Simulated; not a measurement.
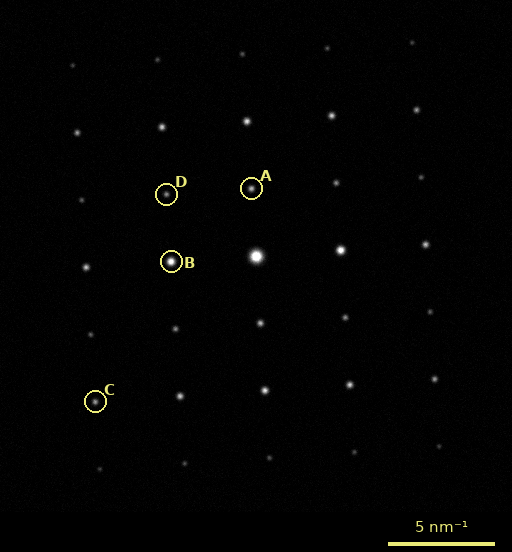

The pattern is a kinematic simulation for 80 kV electrons (no multiple scattering; isotropic B = 0.3 Å²). The zone axis points towards the electron source and the pattern is seen from the source side.

Sc, space group P6/mmm (No. 191), a = 4.97 Å, c = 3.13 Å (hexagonal axes). Structure: the end point of a relaxation with the program, DFT, LDA (PW92), plane waves (420 eV) with PAW, scalar-relativistic; the starting structure was generated, so it need not be a known form of this composition.

Spot A is indexed 0 0 -1 and spot B -1 2 0.

What are the indices of the remaining marked spots?

Answer. C = −2A + 2B = -2 4 2 (d = 0.974 Å). D = A + B = -1 2 -1 (d = 1.948 Å).

Which zone axis is this?

Answer. The cross product of A and B is parallel to [210]; every spot obeys hu + kv + lw = 0.

Time and hardware: the run behind this (3 atoms in its input) took 9.1 s of wall time on 2 threads (processor not recorded). The program was a development build.
